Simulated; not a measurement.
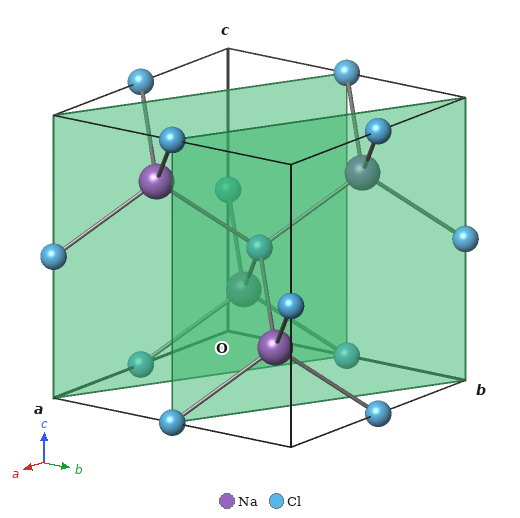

Crystal: NaCl, coordinates from a relaxation with DFT PBE, scalar-relativistic, plane waves, PAW; the starting structure was generated, so it need not be a known form of this composition. Every member of one family of equally spaced planes, hx + ky + lz = a whole number, that cuts the unit cell is shaded (one member passes through the origin O, touching the cell only at an edge or corner). Symmetry computed with spglib at a tolerance of 0.002 Å; standard conventional cell.

a = 6.254 Å, b = 6.254 Å, c = 6.254 Å, α = 90.00°, β = 90.00°, γ = 90.00°.

What are the Miller indices?

(1 2 0); the opposite sign names the same planes. The member next to the origin meets the axes a at 1, b at 1/2, c never.

What is the spacing?

d = 2.797 Å.

Which atoms of the cell lie in these planes (within 0.03 Å)?

2 of the 4 Cl.

The space group is F-43m (No. 216). How many reflections hkl are equivalent to this one (itself included), and does it occur?

24 reflections are equivalent in the Laue class m-3m. The reflection is systematically absent, by the centring.

Time and hardware: the PBE elastic-constant run behind this (2 atoms in its input) took 94 s of wall time on one thread of Arm Neoverse V2, with a peak memory of 0.5 GiB. The host was shared with other jobs. The program was a development build.
